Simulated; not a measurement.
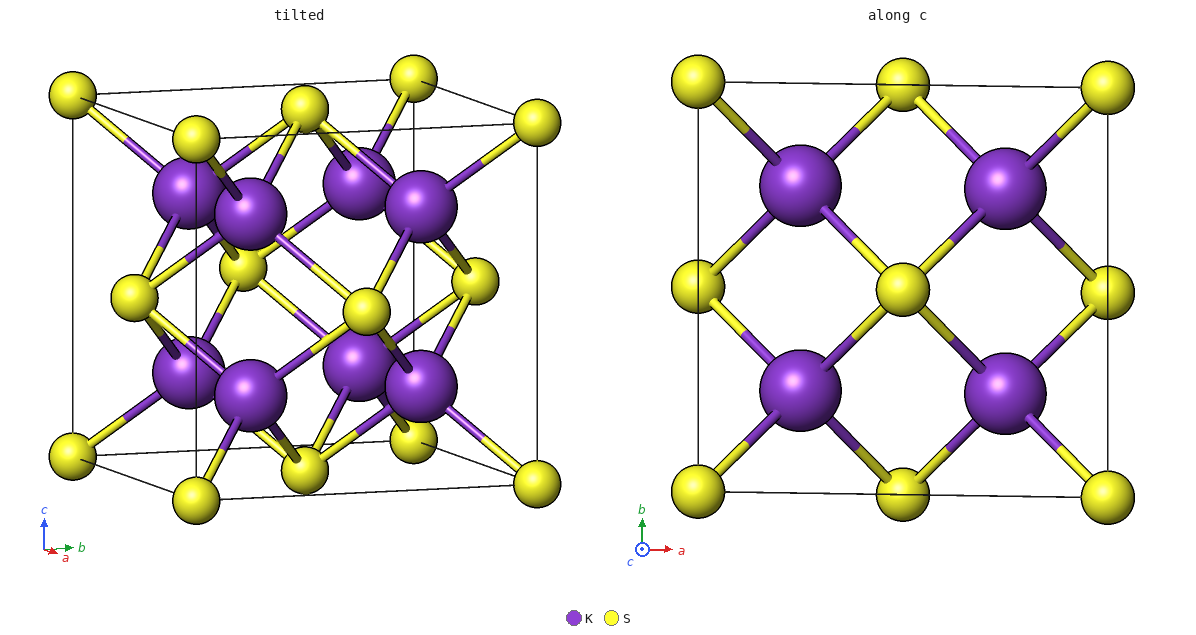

Shown here is a ball-and-stick view of the crystal, taken slightly off an axis and along the c axis. The drawn cell (a repeat of the simulation cell) is outlined; an atom on or near a face, edge or corner is repeated at each equivalent position.

K2S, a = 7.406 Å, b = 7.406 Å, c = 7.406 Å, α = 90.00°, β = 90.00°, γ = 90.86°. Strictly the space group is Immm (No. 71, within 0.01 Å). It is a distorted form of a face-centred cubic structure, space group Fm-3m (No. 225) within 0.25 Å: antifluorite. The cell started as a structure type filled with these elements by a generator (whether the compound takes this form wasn't checked). The cell was then strained or its atoms displaced on purpose. A calculation with the program used it as input.

This one geometry was computed with an electronic-structure code (DFT, plane waves, PAW) at three levels of theory: HSE06, PBE and r2SCAN. It was relaxed with r2SCAN and then strained.

How does the band gap change with the level of theory?

Answer. PBE: a gap of 2.37 eV, indirect; r2SCAN: a gap of 2.74 eV, indirect; HSE06: a gap of 3.30 eV, indirect.

Collect the results in a table.

Answer.
| level | cutoff (eV) | k-mesh of the run's cell | gap (eV) | pressure (GPa) |
| --- | --- | --- | --- | --- |
| HSE06 | 420 | 4×4×4 | 3.30 | 0.1 |
| PBE | 420 | 6×6×6 | 2.37 | 0.4 |
| r2SCAN | 500 | 6×6×6 | 2.74 | 0.0 |

Gaps are taken on the k-mesh or band path of each run.

Wall-clock times with 3 atoms in the input: PBE single point, 1.1 s; r2SCAN single point, 2 s; HSE06 single point, 22 s. They ran on 4 threads of Intel Xeon 6975P-C (Granite Rapids). Launch command: `dft run input.yaml --threads 4 --pin off --max-ram 4608MiB --backend cpu --events-out ev --progress --plain --runs-dir out`. The times give a sense of scale, and aren't a controlled comparison. The hosts were shared with other jobs. The program was a development build.
